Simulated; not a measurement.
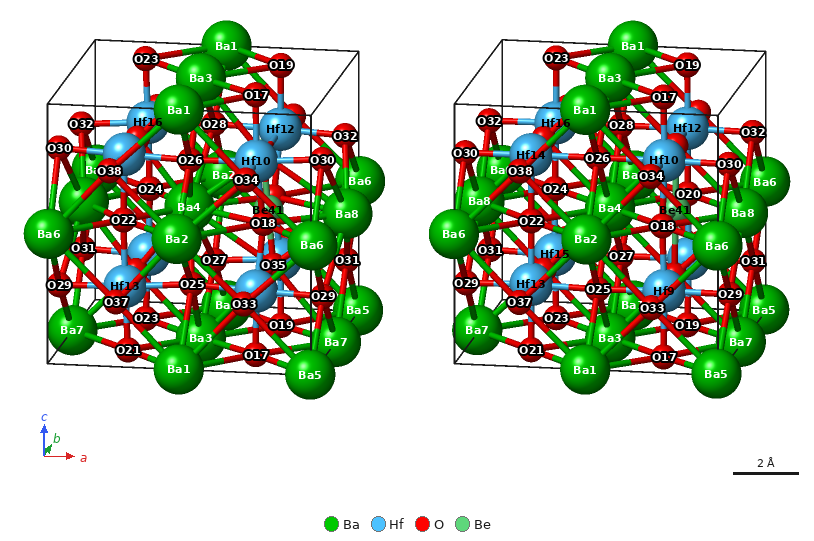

Two geometries of a defect cell of composition Ba8Hf8O24Be, drawn at one scale. One is the start of a relaxation, the other its converged end. A ball-and-stick model of the cell of the calculation (origin shifted), seen slightly off an axis.

These are results of DFT, PBEsol, PAW, plane waves, not measurements. (plane-wave cutoff 420 eV; k-point mesh 1 × 1 × 1; mesh shifted by (0.25, 0.25, 0.25); collinear spin; atoms relaxed in a fixed cell; force threshold 0.03 eV/Å; at most 80 steps)

### Which geometry has the lower energy?

The left one is the relaxed one. After 9 geometry steps the energy has fallen by 4.323 eV per cell of the calculation. The largest force component goes from 7.2 to 0.012 eV/Å. The atom that moves furthest is a Ba atom (0.43 Å along −a). By element the largest moves are Ba 0.43 Å, O 0.38 Å, Hf 0.07 Å, Be 0.01 Å. The lattice vectors keep their values. Near-neighbour distances that change, for instance: Ba–Ba 4.119 → 3.334 Å, Ba–O 2.885 → 3.335 Å, Ba–O 2.902 → 3.341 Å, Ba–Be 2.067 → 2.491 Å. Bond angles that change, for instance: Ba–O–Ba 89.8° → 108.9°, Ba–O–Ba 90.7° → 109.4°, O–Hf–O 90.5° → 73.2°. The program noted that the starting moments weren't kept. The run took 15 s on 1 × NVIDIA GB300 Max-Q with 8 threads of Arm Neoverse-V2, peak memory 2.1 GiB.

Limits of the set-up: the periodic images lie only 8.3 Å apart, so the values are limited by the cell's size.
